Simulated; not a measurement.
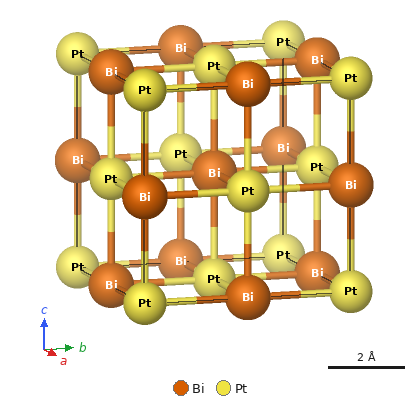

An orthographic ball-and-stick view of the structure, slightly off an axis. The box is the conventional unit cell; atoms on or close to its faces, edges and corners are drawn wherever they repeat. Cell: a = 5.74 Å, b = 5.74 Å, c = 5.74 Å, α = 90.00°, β = 90.00°, γ = 90.00°.

The cell started as a structure type filled with these elements by a generator (whether the compound takes this form wasn't checked). Earlier steps of the study may have refined or changed the cell and positions. An electronic-structure calculation with the program was run on it.

Question: What can be read from this drawing?

Answer: The solid is BiPt. It belongs to space group Fm-3m (No. 225) and has a face-centred cubic lattice. Among the common structure types it is rock salt (NaCl type). With Z = 4, the cell contains 4 Bi, 4 Pt. Bi sits among six Pt in an octahedral arrangement at about 2.9 Å. The coordination shell of Pt holds six Bi in an octahedral arrangement at about 2.9 Å. The bonds build a three-dimensional framework.

Theory: DFT PBE, scalar-relativistic, plane waves, PAW. Numerical settings: wavefunction cutoff 420 eV, k-points about 0.12 Å⁻¹ apart, Gaussian smearing of 0.1 eV, no spin polarisation.

Question: What is the band gap, if any?

Answer: No gap: in this calculation bands cross the Fermi level.

Question: Give the Bader charge of each element.

Answer: Bi +0.75 e; Pt -0.75 e.

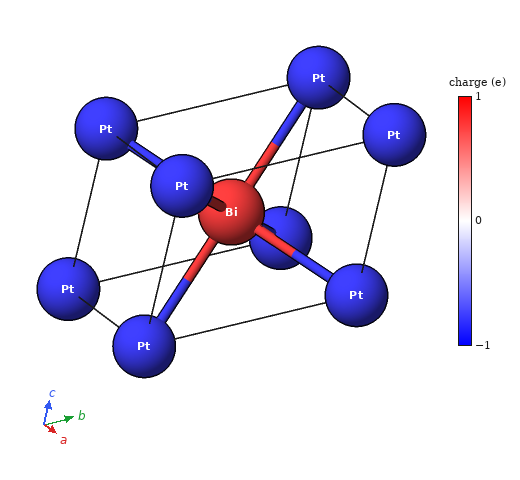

The atoms coloured by those charges. The run's cell of 2 atoms is drawn, so axes and origin can differ from the first picture.

Question: Is the structure relaxed at this level of theory?

Answer: Yes. All forces vanish to within 0.01 eV/Å. The pressure is 0.0 GPa, close to zero.

Cost: the PBE single point behind this (2 atoms in its input) took 22 s of wall time on one thread of Arm Neoverse V2, with a peak memory of 0.45 GiB. Launch command: `dft run input.yaml --threads 1 --pin off --max-ram 2048MiB --backend cpu --events-out ev --progress --plain --runs-dir out`. The host was shared, and the program was a development build.
